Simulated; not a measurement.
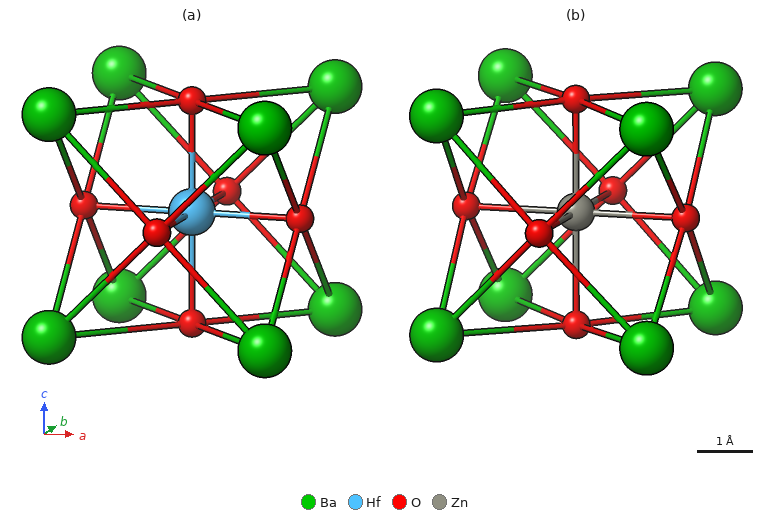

Left: perfect BaHfO₃. Right: the same region with one point defect, after relaxing the atoms in a supercell of 40 sites. Style: ball-and-stick. Shown: the atoms within 3.8 Å of one point, slightly off an axis.

Theory: DFT, HSE06, PAW, plane waves. (plane-wave cutoff 420 eV; k-point mesh 1 × 1 × 1; mesh shifted by (0.25, 0.25, 0.25); collinear spin) Fermi-Dirac smearing of 0.01 eV. A uniform background neutralises the charged cell. The axes drawn are those of the host's conventional cell.

> What kind of defect was made?

A hafnium atom is replaced by zinc.

The charge state of the cell is −1.

> What does the relaxation do around it?

In the host the Hf atom has 6 O at 2.08 Å; the Zn atom ends with 6 O at 2.10 to 2.11 Å. Of the host's atoms, a barium atom moves furthest from its site, by 0.09 Å. The cell's net moment is 1.00 μB.

Limits of the set-up: the periodic images lie only 8.3 Å apart, so the values are limited by the cell's size; the cell is charged, on a uniform background, and energies carry no finite-size correction.

The HSE06 relaxation behind this (40 atoms in its input) took 56 s of wall time on one NVIDIA GB200 GPU, with 8 threads of Arm Neoverse V2. Launch command: `dft run in.yaml --threads 8 --pin off --max-ram 118750MiB --runs-dir r --events-out ev --progress --plain --backend cuda --devices 0, --max-vram 170GiB`. The machine was shared, and the program was a development build.
